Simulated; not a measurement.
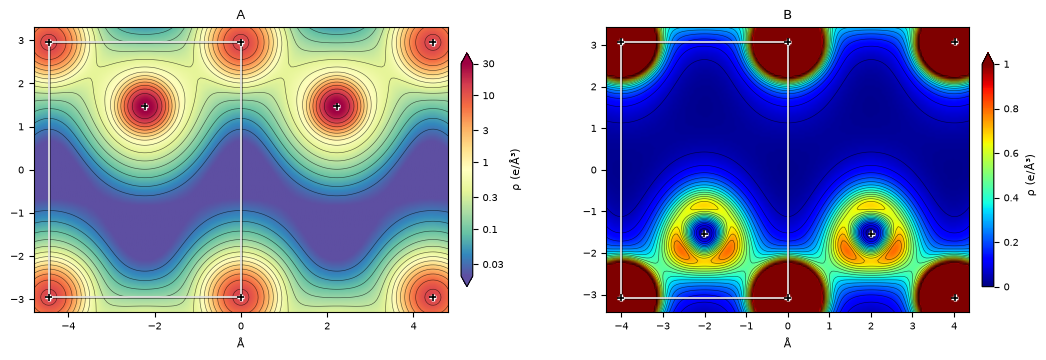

The valence charge density (pseudo) of 2 systems, each on a plane through atoms (crosses mark nuclei in the plane).

The calculation used an electronic-structure code, DFT, HSE06, plane waves, PAW.

System 1: InP, the (010) plane of the conventional cell. Space group I-4m2; started from the zincblende prototype, which need not be the ambient phase; changed on purpose from its base cell (epitaxial xy strain -4.0%); computed pressure about 3 GPa in this cell.

```yaml
crystal:
  lattice:
    - [2.83564, 2.83564, 0.00000]
    - [-2.83564, 2.83564, 0.00000]
    - [0.00000, 0.00000, 6.15409]
  atoms:
    - { symbol: In, position: [0.00000, 0.00000, 0.00000] }
    - { symbol: In, position: [0.50000, 0.50000, 0.50000] }
    - { symbol: P, position: [0.50000, 0.00000, 0.25000] }
    - { symbol: P, position: [0.00000, 0.50000, 0.75000] }
```

System 2: InAs, the (010) plane of the conventional cell. Space group I-4m2; started from the zincblende prototype, which need not be the ambient phase; changed on purpose from its base cell (epitaxial xy strain +3.0%).

```
In As
1.0
     3.14623   -3.14623    0.00000
     3.14623    3.14623    0.00000
     0.00000    0.00000    5.90541
In As
2 2
Direct
  0.00000 0.00000 0.00000
  0.50000 0.50000 0.50000
  0.00000 0.50000 0.25000
  0.50000 0.00000 0.75000
```

Which map belongs to which system?

Answer. Panel A is system 2, InAs: the plane holds In and As. In–As (2.67 Å): the density is about 0.39 e/Å³ at the midpoint. Panel B is system 1, InP: the plane holds In and P. In–P (2.53 Å): ρ is about 0.47 e/Å³ halfway.

Time and hardware: of two timed runs behind this (HSE06 single point; inputs of 2 atoms), the shorter took 34 s of wall time and the longer 45 s, on one NVIDIA H100 GPU, with 2 threads of AMD EPYC 7R13 (Zen 3). The hosts were shared, and the program was a development build.
